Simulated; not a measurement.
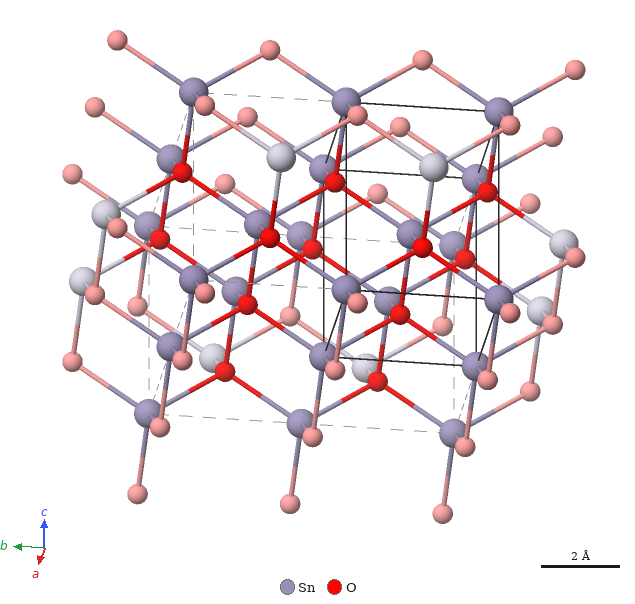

Structure drawing (ball-and-stick), viewed from a general direction. The drawing covers 2×2×1 cells, and the solid lines enclose one conventional unit cell. Atoms just outside the outline that bond to atoms inside are added, in fainter colours.

SnO, space group I-4m2 (No. 119), a = 4.00 Å, b = 4.00 Å, c = 5.42 Å, α = 90.00°, β = 90.00°, γ = 90.00°.

Computational set-up: DFT, PBE, plane waves, PAW, a basis cut at 420 eV, k-points about 0.24 Å⁻¹ apart, Fermi-Dirac smearing of 0.02 eV, no spin polarisation.

### How large a gap does the method give, if there is one?

No gap: in this calculation bands cross the Fermi level.

### Would the cell expand or shrink if it could?

The computed pressure is -2.9 GPa (stretched: it would shrink).

The starting point was a structure type filled with these elements by a generator (whether the compound takes this form wasn't checked). The cell was then strained or its atoms displaced on purpose. It went into a calculation with the program.

The PBE single point behind this (2 atoms in its input) needed 4.5 s (wall time) on 4 threads (processor not recorded). Command: `dft run input.yaml --threads 4 --pin off --max-ram 3686MiB --backend cpu --events-out ev --progress --plain --runs-dir out`. The program was a development build.
